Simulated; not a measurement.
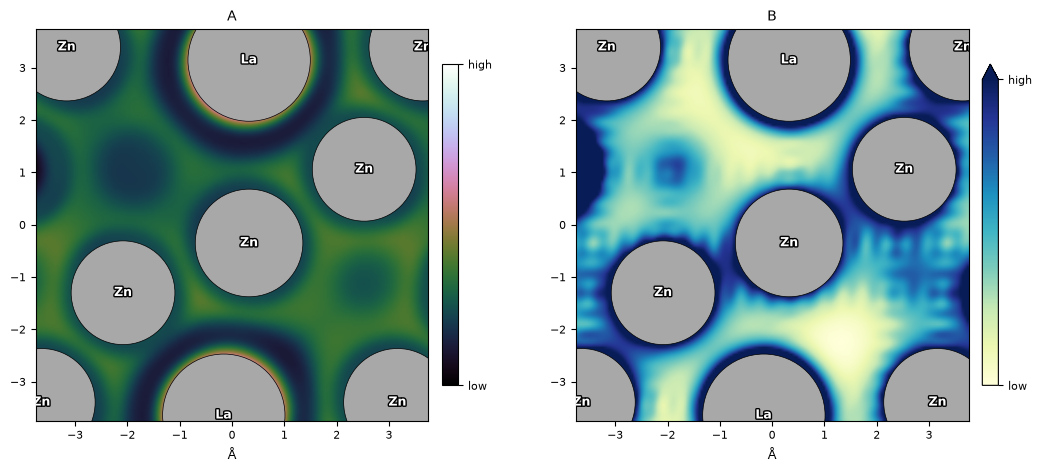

LaZn5 (cell with a defect): 2 fields on the (010) plane of the calculation cell, with unlabelled colour scales. Grey discs cover the atomic cores.

Built by placing these elements on a known structure type; computed without spin polarisation.

Method: DFT PBEsol, scalar-relativistic, plane waves, PAW.

### The panels show electron localisation function and valence pseudo-density in some order. Assign them.

Panel A: electron localisation function. Panel B: valence pseudo-density.

The PBEsol relaxation behind this (18 atoms in its input) took 3 min (wall time) on 8 threads of Arm Neoverse V2, with a peak memory of 1.9 GiB. The host was shared, so the time is rough. The program was a development build.
